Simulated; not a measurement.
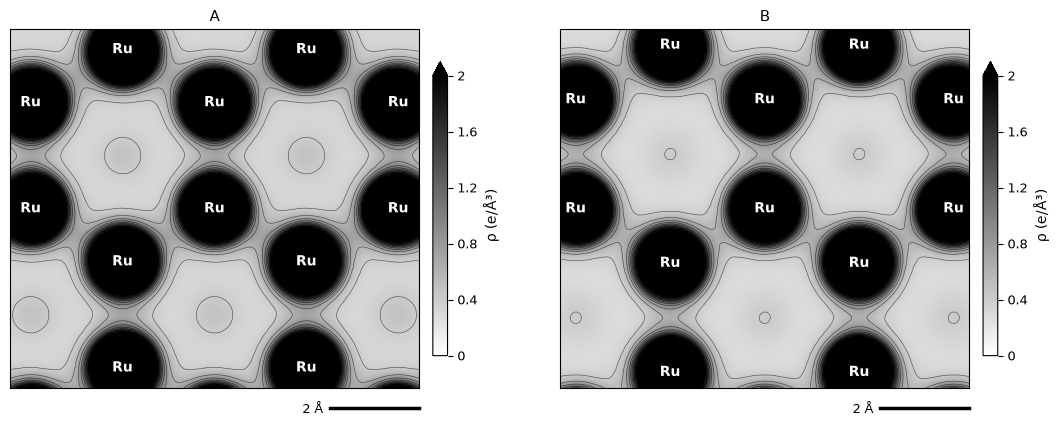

Ru. The valence charge density (pseudo) of two cells that differ in size, on the (001) plane of each (indices in the axes of the calculation cell), at one length scale and on one colour scale; one has 12.7 and the other 13.8 Å³ an atom.

All numbers below come from DFT, r2SCAN, plane waves (500 eV) with PAW, scalar-relativistic.

The density is the valence pseudo-density of a PAW calculation; it isn't the true density close to the nuclei.

The larger cell:

```
Ru
1.0
     4.23922    0.00000    0.00000
    -2.11961    3.67127    0.00000
     0.00000    0.00000    2.66387
Ru
3
Direct
  0.00000 0.00000 0.00000
  0.33333 0.66667 0.50000
  0.66667 0.33333 0.50000
```

The smaller cell: a = 4.123 Å, b = 4.123 Å, c = 2.591 Å, α = 90.00°, β = 90.00°, γ = 120.00°.

> Which panel shows the smaller cell, and what does the compression change?

Panel A is the smaller cell, by 8 % in volume. From the larger cell to the smaller, the shortest Ru–Ru contact goes from 2.45 to 2.38 Å, and the density at its midpoint from 0.63 to 0.71 e/Å³; the pressure goes from 0.0 to 32 GPa.

Timing: of two timed runs behind this (r2SCAN equation of state; inputs of 3 atoms), the shorter took 53 s of wall time and the longer 55 s, on 2 threads of Arm Neoverse V2. The hosts were shared, so the times are rough. The program was a development build.
